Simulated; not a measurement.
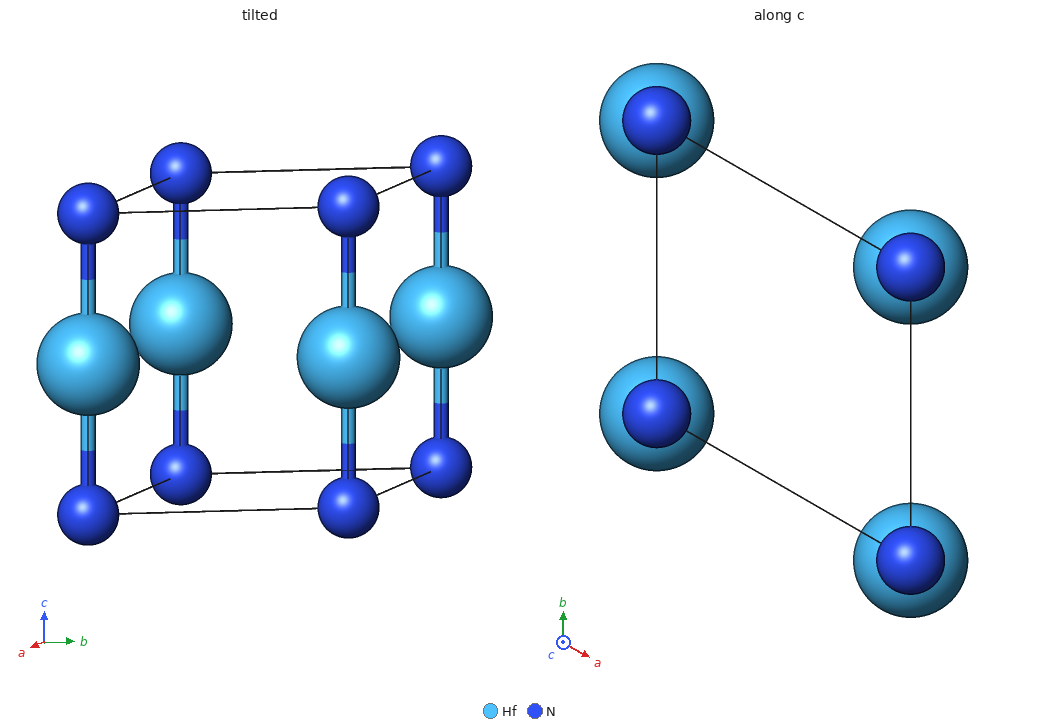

Crystal structure, ball-and-stick style, seen slightly off an axis and along the c axis. The frame is the conventional unit cell; atoms at its boundary are shown with their periodic copies. Cell: a = 3.43 Å, b = 3.43 Å, c = 3.97 Å, α = 90.00°, β = 90.00°, γ = 120.00°.

The structure comes from a random cell made by a generator, so it need not be a real form of the compound. Earlier steps of the study, as a rule a relaxation of our own, may have changed the cell and positions, so they can lie some per cent off the listed ones. It went into a calculation with the program.

What is this?

Answer. Its composition is HfN. It is primitive hexagonal, space group P6/mmm (No. 191). Cell content 1 Hf, 1 N; Z = 1. The coordination shell of Hf holds two N in a linear arrangement at about 2.0 Å. Each N is bonded to two Hf in a linear arrangement at about 2.0 Å. Some metal-metal contacts may not be counted. The bonds build HfN chains along [001].

Method used: DFT PBE, scalar-relativistic, plane waves, PAW. It ran with plane-wave cutoff 420 eV, an 18×18×14 sampling of the Brillouin zone, Gaussian smearing of 0.1 eV, no spin polarisation.

Does it come out as a metal, or with a gap?

Answer. No gap: in this calculation bands cross the Fermi level.

What net charge does each kind of atom have (Bader)?

Answer. Hf +1.23 e; N -1.23 e.

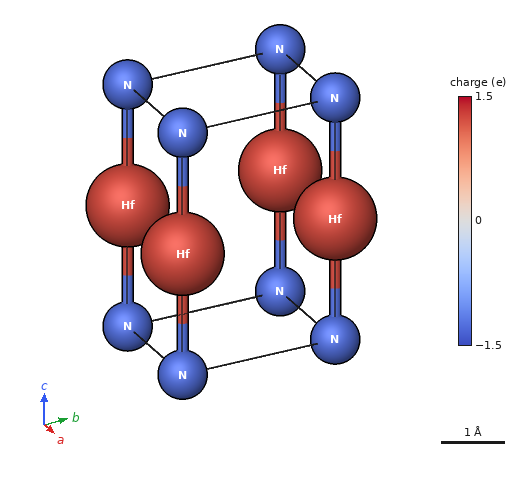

The atoms coloured by those charges. The run's cell of 2 atoms is drawn.

Is the structure relaxed at this level of theory?

Answer. Yes. All forces vanish to within 0.01 eV/Å. The pressure is 0.0 GPa, close to zero.

Run time: the PBE single point behind this (2 atoms in its input) took 45 s of wall time on one thread of Arm Neoverse V1, with a peak memory of 0.52 GiB. The command was `dft run input.yaml --threads 1 --pin off --max-ram 2560MiB --backend cpu --events-out ev --progress --plain --runs-dir out`. The host was shared, so the time is rough. The program was a development build.
